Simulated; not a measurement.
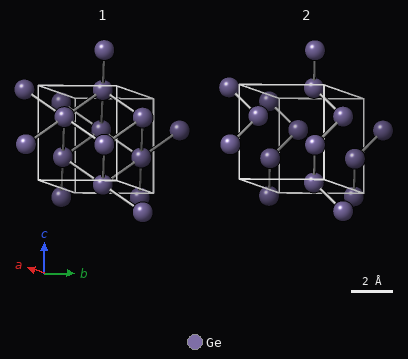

Two geometries of solid Ge (built on the trigonal selenium_152 type) (coarse preliminary run), drawn at one scale. One is the start of a relaxation, the other its converged end. A ball-and-stick model of the cell of the calculation, seen from a free direction.

Computed with DFT PBE, scalar-relativistic, plane waves, PAW. (plane-wave cutoff 420 eV; k-point mesh 6 × 6 × 4; occupations gaussian; smearing width 0.1 eV; no spin polarisation; cell and atoms relaxed; force threshold 0.04 eV/Å; at most 70 steps)

**Which one is relaxed?**

Structure 1 is the relaxed one. Case: trigonal selenium type (P3_121, No. 152). Over 6 accepted moves (7 points after the start) the energy falls by 581 meV per atom. Largest force component: 3.8 eV/Å at the start, 0.0029 eV/Å at the end. The pressure goes from 8.58 to −0.24 GPa. The SCF was repeated once at an unchanged geometry on a basis and grid sized afresh for the cell, which shifted the energy by 0.6 meV per atom at most. The largest moves relative to the cell, 0.41 Å, are those of Ge atoms. The volume changes by −14.5 %, with a = b 4.144 → 3.830 Å (−7.6 %), c 4.701 → 4.705 Å (+0.1 %). Among the contacts that change: Ge–Ge 3.261 → 2.712 Å, Ge–Ge 2.252 → 2.710 Å. Among the angles between lasting bonds that change: Ge–Ge–Ge 103.1° → 90.1°. The space group (tolerance 0.01 Å) goes from P3_121 (No. 152) to R-3m (No. 166). The run took of the order of 50 core-seconds on a shared host.
